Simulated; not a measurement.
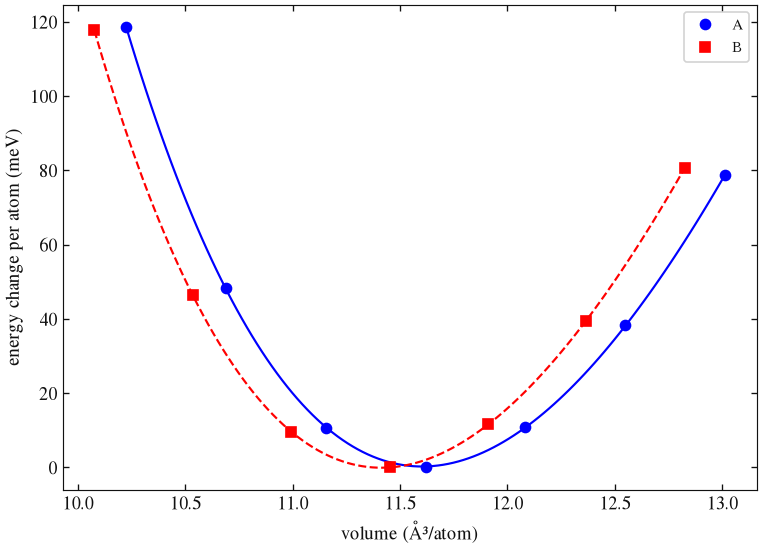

The figure compares two calculations of the energy against volume, each curve from its own zero. The first is for Co, space group Im-3m (No. 229).

The cell holds 1 atom.

Calculation: plane-wave DFT, scalar-relativistic PAW made under PBE with cores redone for the functional, no dispersion; the given relaxed cell is scaled uniformly, energy at zero smearing counts from the unscaled cell, pressure at the given Fermi-Dirac smearing is positive in compression. Level: RPBE, spin-polarised. The state reached is ferromagnetic.

- wave cutoff: 420 eV
- smearing width: 0.05 eV
- k mesh: 17×17×17

In the second, the level changes from RPBE to BLYP, each curve being scaled from that level's own relaxed cell.

Question: Which of A and B is the second calculation, and what did the change do?

Answer: A. The equilibrium volume rises from 11.41 to 11.60 Å³/atom (+1.7 %) and the bulk modulus falls from 187 to 182 GPa (−2.7 %).

For both, limits of the calculation: search for a lower magnetic state is off.

V0 and the bulk modulus come from third-order Birch–Murnaghan fits.

Wall time of the runs: BLYP equation of state (7 runs), 2.7 to 4.7 s each; RPBE equation of state (7 runs), 2.9 to 4.2 s each. They ran on 2 threads (processor not recorded). Each time covers all that its run computed. The program was a development build.
